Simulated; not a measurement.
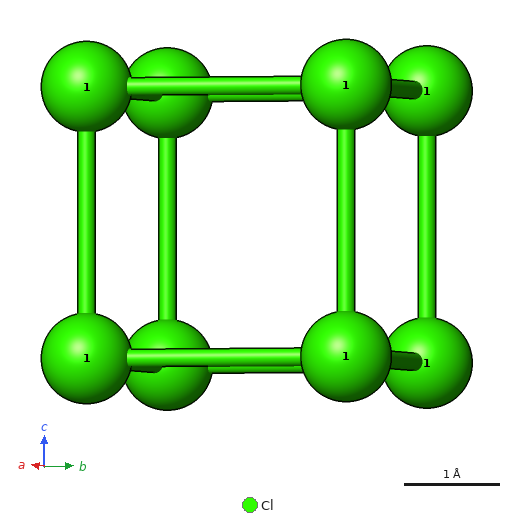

This is crystalline Cl (a generated structure, set up in Pm-3m). Style: ball-and-stick. Shown: the cell of the calculation, from a free direction.

These are results of DFT, PBE, PAW with the program's default frozen-core files, scalar-relativistic, not measurements. (plane-wave cutoff 420 eV; k-point mesh 18 × 18 × 18; occupations fermi dirac; smearing width 0.05 eV; no spin polarisation)

Now this is done to it. All lengths are scaled by +0.8 % (volume +2.5 %), the atoms keeping their fractional coordinates. No relaxation follows.

What does the calculation give for the changed structure?

Answer. The energy rises by 1.7 meV per atom. Pressure: 0.0 GPa before, −0.8 GPa after. All forces vanish by symmetry. Some distances before and after: Cl–Cl 2.860 → 2.884 Å. The space group stays Pm-3m (No. 221).

Limits of the set-up: an odd number of electrons was run without spin polarisation, which fails if the electron would localise.

Of two timed runs behind this, the shorter took 2.3 s of wall time and the longer 13 s, on one thread (processor not recorded). The program was a development build.
